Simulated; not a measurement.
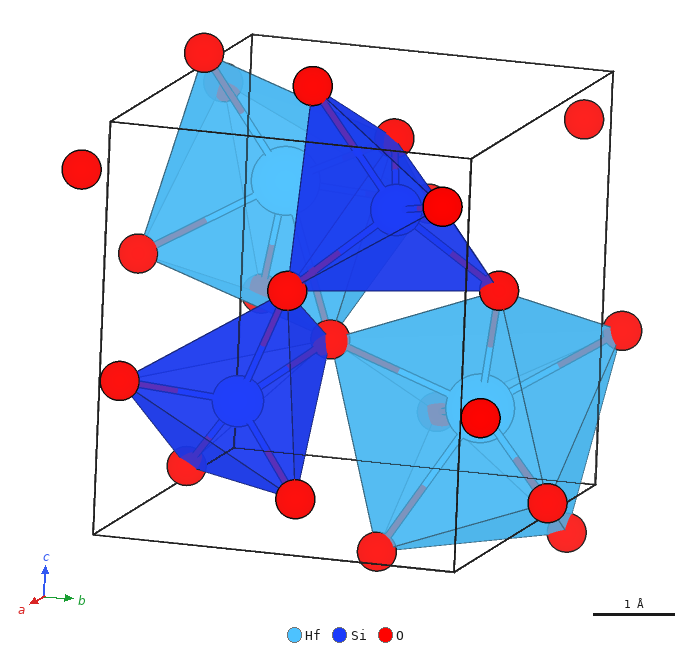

The figure gives a polyhedral picture of the atoms, viewed slightly off an axis. Lines trace the edges of the conventional unit cell. Some atoms of the next cells are drawn as well.

HfSiO$_{4}$, space group Pc (No. 7), a = 4.66 Å, b = 4.86 Å, c = 5.21 Å, α = 90.00°, β = 96.33°, γ = 90.00°.

Computational set-up: DFT, r2SCAN, plane waves, PAW, a basis cut at 500 eV, k-points about 0.34 Å⁻¹ apart, no spin polarisation.

Metal, semiconductor or insulator?

Answer. An insulator at this level, with a gap of 4.83 eV, indirect; the smallest direct gap is 4.86 eV.

What is the optical dielectric constant?

Answer. ε∞ averages 4.0.

Provenance: a structure type filled with these elements by a generator (whether the compound takes this form wasn't checked). Earlier steps of the study may have refined or changed the cell and positions. The program was used for an electronic-structure calculation on it.

Run time: the run behind this (12 atoms in its input) took 90 s of wall time on one NVIDIA H100 GPU, with 2 threads of AMD EPYC 7R13 (Zen 3). The host was shared with other jobs. The program was a development build.
